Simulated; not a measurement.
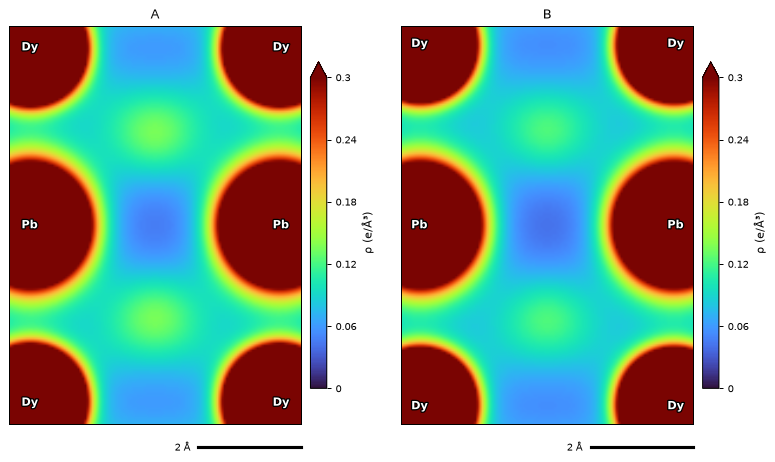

DyPb$_{3}$. The valence pseudo-density of two cells that differ in size, on the (110) plane of each (indices in the axes of the calculation cell), at one length scale and on one colour scale; one has 29.2 and the other 31.0 Å³ an atom.

Space group Pm-3m; a generated structure, not necessarily the stable one; computed without spin polarisation; no Hubbard U on the f states and no spin–orbit coupling.

The calculation used an electronic-structure code, DFT PBE, scalar-relativistic, plane waves, PAW; 4f electrons in the core of a trivalent norm-conserving potential.

Which is the denser cell? Describe the effect of the change.

Answer. Panel A is the smaller cell, by 6 % in volume. From the larger cell to the smaller, Dy–Pb goes from 3.52 to 3.46 Å, and the density at its midpoint from 0.11 to 0.12 e/Å³; the pressure goes from −2.5 to 0.0 GPa.

Cost: of two timed runs behind this (PBE single point; inputs of 4 atoms), the shorter took 25 s of wall time and the longer 49 s, on one thread of Arm Neoverse V2. The hosts were shared, and the program was a development build.
